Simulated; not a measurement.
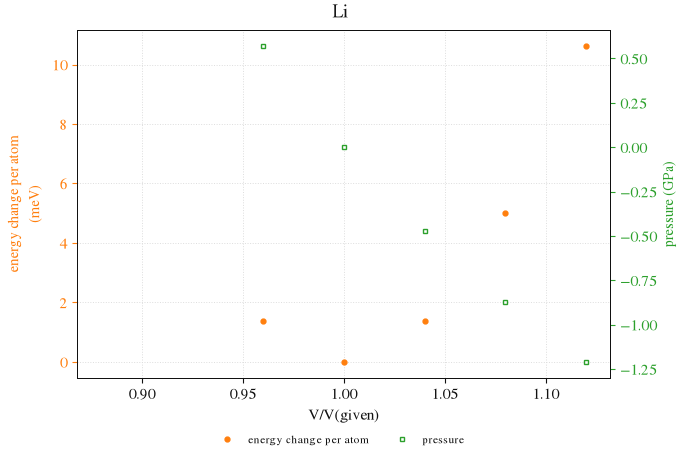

The figure shows the energy change per atom and pressure against V/V(given) for Li, space group P6_3/mmc (No. 194).

Cell as given: a = 3.106 Å, b = 3.106 Å, c = 10.122 Å, α = 90.00°, β = 90.00°, γ = 120.00°; 4 atoms.

How it was computed, with an electronic-structure code: plane-wave DFT, scalar-relativistic PAW made under PBE with cores redone for the functional, no dispersion; the given relaxed cell is scaled uniformly, energy at zero smearing counts from the unscaled cell, pressure at the given Fermi-Dirac smearing is positive in compression. Level: revPBE, no spin polarisation.

wave cutoff 420 eV; smearing width 0.1 eV; k mesh 13×13×4.

V(given) is 21.13 Å³/atom.

The points at V/V(given) 0.88 and 0.92 are left out of the plot. What values does the calculation give there?

```tsv
V/V(given)	energy change per atom (meV)	pressure (GPa)
0.88	14.44	2.04
0.92	5.96	1.24
```

Run times: 7 timed runs behind this (revPBE equation of state; inputs of 4 atoms) needed 1.3 to 2.3 s of wall time each (median 1.5 s), on 2 threads of Arm Neoverse V1. The hosts were shared, and the program was a development build.
